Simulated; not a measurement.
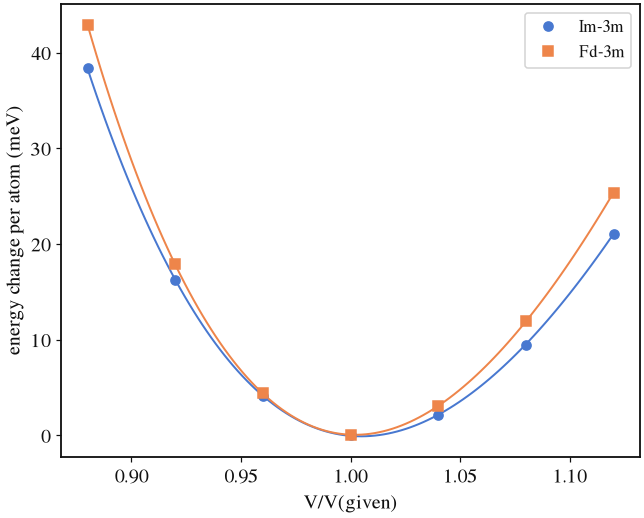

The plot gives the computed energy change per atom against V/V(given), with one curve for each structure, for Ga. Each energy curve has its own zero, so the curves don't rank the structures.

How it was computed, with an electronic-structure code: plane-wave DFT, scalar-relativistic PAW made under PBE with cores redone for the functional, no dispersion; the given relaxed cell is scaled uniformly, energy at zero smearing counts from the unscaled cell, pressure at the given Fermi-Dirac smearing is positive in compression. Level: BLYP, no spin polarisation.

| setting | value |
| --- | --- |
| wave cutoff | 420 eV |
| smearing width | 0.1 eV |

Settings that differ: Im-3m: k mesh 14×14×14; Fd-3m: k mesh 10×10×10; V(given) differs: Im-3m 21.92 Å³/atom, Fd-3m 27.61 Å³/atom.

**Order the curves by fitted bulk modulus, smallest first.**

Fd-3m 26.1, Im-3m 28.5 GPa.

Time and hardware: 14 timed runs behind this (BLYP equation of state) took 0.77 to 2.8 s of wall time each (median 1.4 s), on 2 threads of Arm Neoverse V1 or Intel Xeon Platinum 8488C (Sapphire Rapids). The hosts were shared with other jobs. The program was a development build.
